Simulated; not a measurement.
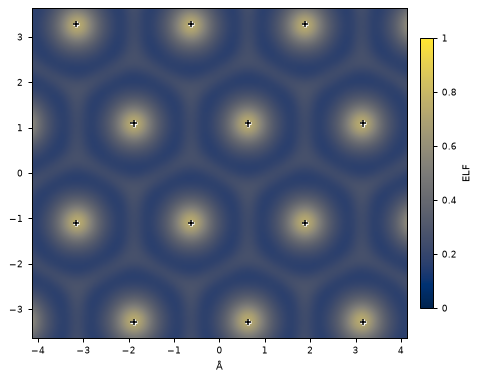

The electron localisation function on a plane through atoms (crosses mark nuclei in the plane).

Theory: DFT, BLYP, plane waves (420 eV) with PAW, scalar-relativistic.

Candidates:
A. W, a = 4.93 Å, b = 4.93 Å, c = 2.74 Å, α = 90.00°, β = 90.00°, γ = 120.00°. Space group P6/mmm; set up as W, omega (AlB2-type); a generated structure, not necessarily the stable one; changed on purpose from its base cell (volume × 1.12); computed pressure about −22 GPa in this cell.
B. Ni, a = 2.53 Å, b = 2.53 Å, c = 8.28 Å, α = 90.00°, β = 90.00°, γ = 120.00°. Space group P6₃/mmc; set up as Ni, dhcp; a generated structure, not necessarily the stable one; a base cell at its own volume; computed without spin polarisation.

Which candidate gave the map?

Candidate B: Ni on the (001) plane of the conventional cell, which holds Ni. Ni–Ni (2.53 Å): the ELF is about 0.25 at the midpoint; no localised pair shows between them.

Run times: of two timed runs behind this (BLYP equation of state; inputs of 3 to 4 atoms), the shorter took 6.2 s of wall time and the longer 8.9 s, on 2 threads of AMD EPYC 7R43 (Zen 3). The hosts were shared, so the times are rough. The program was a development build.
